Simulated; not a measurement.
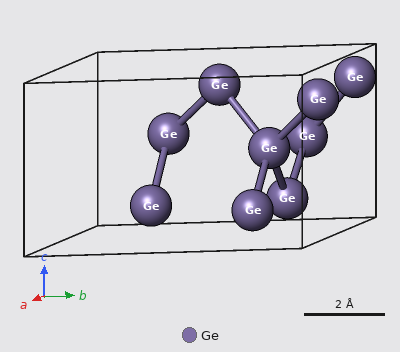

Starting structure of solid Ge (a generated structure, set up in P3_212) (coarse preliminary run). A ball-and-stick model of the cell of the calculation, seen slightly off an axis.

All numbers below come from DFT PBE, scalar-relativistic, plane waves, PAW.

The input:
```yaml
crystal:
  lattice:
    - [7.27260876, 0.0, 0.0]
    - [-3.63630438, 6.29826394, 0.0]
    - [0.0, 0.0, 4.40823815]
  atoms:
    - { symbol: Ge, position: [0.24612558, 0.98969764, 0.85275529] }
    - { symbol: Ge, position: [0.01030236, 0.25642794, 0.51942196] }
    - { symbol: Ge, position: [0.74357206, 0.75387442, 0.18608862] }
    - { symbol: Ge, position: [0.01030236, 0.75387442, 0.48057804] }
    - { symbol: Ge, position: [0.74357206, 0.98969764, 0.81391138] }
    - { symbol: Ge, position: [0.24612558, 0.25642794, 0.14724471] }
    - { symbol: Ge, position: [0.25207499, 0.74792501, 0.16666667] }
    - { symbol: Ge, position: [0.25207499, 0.50414997, 0.83333333] }
    - { symbol: Ge, position: [0.49585003, 0.74792501, 0.5] }
basis:
  ecutwfc: 420
kpoints:
  mp_grid: { grid: [3, 3, 4] }
hamiltonian:
  xc: pbe
scf:
  occupations: { method: gaussian, width: 0.1 }
  lower_state_search: "off"
output:
  forces: true
  stress: true
  eigenvalues: true
relax:
  adjacent_minimum: "off"
  f_tol: 0.04
  max_steps: 70
  cell: { stress_tol: 0.4 }
```

Run as
```bash
dft run input.yaml --threads 1 --pin off --max-ram 2560MiB --backend cpu --events-out ev --progress --plain --runs-dir out
```

Predict the outcome.

Answer. The energy falls by 494 meV per atom in 13 accepted moves (15 points after the start). The largest force component goes from 1.4 to 0.03 eV/Å. The pressure goes from 18.23 to 0.32 GPa. The line search rejected the trial step at point 11 of the run, counted from 0. At 1 point the geometry stayed and the basis and grid were re-selected for the new cell (energy shift of 2.4 meV per atom at most each time). The largest moves relative to the cell, 0.82 Å, are those of Ge1, Ge2, Ge3, Ge4, Ge5 and Ge6. Ge2 goes roughly along [−1 0 −1]. Cell: a = b 7.273 → 6.482 Å (−10.9 %), c 4.408 → 5.069 Å (+15.0 %). Volume −8.6 %. Among the contacts that change: Ge1–Ge6 3.665 → 2.730 Å, Ge1–Ge5 3.622 → 2.715 Å, Ge1–Ge8 3.721 → 2.891 Å, Ge1–Ge6 (another image) 2.334 → 2.930 Å. New bonds form: Ge1–Ge5 (3.62 → 2.71 Å), Ge1–Ge6 (3.67 → 2.73 Å), Ge2–Ge4 (3.62 → 2.71 Å), Ge2–Ge5 (3.67 → 2.73 Å). Bond angles that change, for instance: Ge5–Ge2–Ge8 108.3° → 61.3°, Ge2–Ge8–Ge6 92.4° → 138.3°, Ge6–Ge2–Ge8 98.6° → 74.6°. The space group stays P3_212 (No. 153). Cost: 82 s on 1 thread of AMD EPYC 9R45 96-Core Processor (Zen 5) (shared host), peak memory 0.51 GiB.

Step by step:

```json
{"step": "0", "E − E(0), meV/atom": "0.00", "largest force component, eV/Å": "1.3877", "pressure, GPa": "18.23", "volume, Å³/atom": "22.435", "note": ""}
{"step": "1", "E − E(0), meV/atom": "-253.83", "largest force component, eV/Å": "0.6440", "pressure, GPa": "6.21", "volume, Å³/atom": "25.158", "note": ""}
{"step": "2", "E − E(0), meV/atom": "-336.48", "largest force component, eV/Å": "0.4144", "pressure, GPa": "0.95", "volume, Å³/atom": "25.577", "note": ""}
{"step": "3", "E − E(0), meV/atom": "-386.84", "largest force component, eV/Å": "0.3658", "pressure, GPa": "-1.05", "volume, Å³/atom": "24.627", "note": ""}
{"step": "4", "E − E(0), meV/atom": "-416.66", "largest force component, eV/Å": "0.0375", "pressure, GPa": "-1.34", "volume, Å³/atom": "23.401", "note": ""}
{"step": "5", "E − E(0), meV/atom": "-433.52", "largest force component, eV/Å": "0.2506", "pressure, GPa": "0.05", "volume, Å³/atom": "22.135", "note": ""}
{"step": "6", "E − E(0), meV/atom": "-456.73", "largest force component, eV/Å": "0.1565", "pressure, GPa": "1.73", "volume, Å³/atom": "21.236", "note": ""}
{"step": "7", "E − E(0), meV/atom": "-460.41", "largest force component, eV/Å": "0.0950", "pressure, GPa": "0.13", "volume, Å³/atom": "21.964", "note": ""}
{"step": "8", "E − E(0), meV/atom": "-469.76", "largest force component, eV/Å": "0.0484", "pressure, GPa": "-0.38", "volume, Å³/atom": "21.811", "note": ""}
{"step": "9", "E − E(0), meV/atom": "-475.00", "largest force component, eV/Å": "0.1757", "pressure, GPa": "0.22", "volume, Å³/atom": "21.176", "note": ""}
{"step": "10", "E − E(0), meV/atom": "-484.39", "largest force component, eV/Å": "0.1814", "pressure, GPa": "0.24", "volume, Å³/atom": "20.566", "note": ""}
{"step": "11", "E − E(0), meV/atom": "-443.35", "largest force component, eV/Å": "0.9726", "pressure, GPa": "3.86", "volume, Å³/atom": "19.494", "note": "rejected"}
{"step": "12", "E − E(0), meV/atom": "-488.99", "largest force component, eV/Å": "0.1970", "pressure, GPa": "-0.33", "volume, Å³/atom": "20.581", "note": ""}
{"step": "13", "E − E(0), meV/atom": "-491.42", "largest force component, eV/Å": "0.0707", "pressure, GPa": "0.04", "volume, Å³/atom": "20.556", "note": ""}
{"step": "14", "E − E(0), meV/atom": "-491.52", "largest force component, eV/Å": "0.0290", "pressure, GPa": "0.05", "volume, Å³/atom": "20.497", "note": ""}
{"step": "15", "E − E(0), meV/atom": "-493.92", "largest force component, eV/Å": "0.0299", "pressure, GPa": "0.32", "volume, Å³/atom": "20.497", "note": "same geometry, new basis"}
```

The structure at the end:

```xyz
9
Lattice="6.4823 0.0000 0.0000 -3.2411 5.6138 0.0000 0.0000 0.0000 5.0693" Properties=species:S:1:pos:R:3 pbc="T T T"
Ge    1.9707    0.4115    3.7460
Ge    5.1405    1.5009    2.0562
Ge    2.6122    3.7014    0.3665
Ge    3.8701    3.7014    3.0130
Ge    4.5116    0.4115    4.7028
Ge    1.3418    1.5009    1.3233
Ge   -1.1010    4.3782    0.8449
Ge    0.0000    2.4712    4.2244
Ge    1.1010    4.3782    2.5346
```

The end point in the same view:

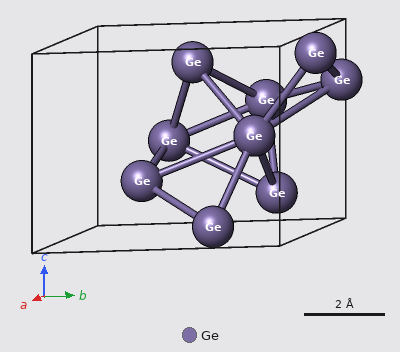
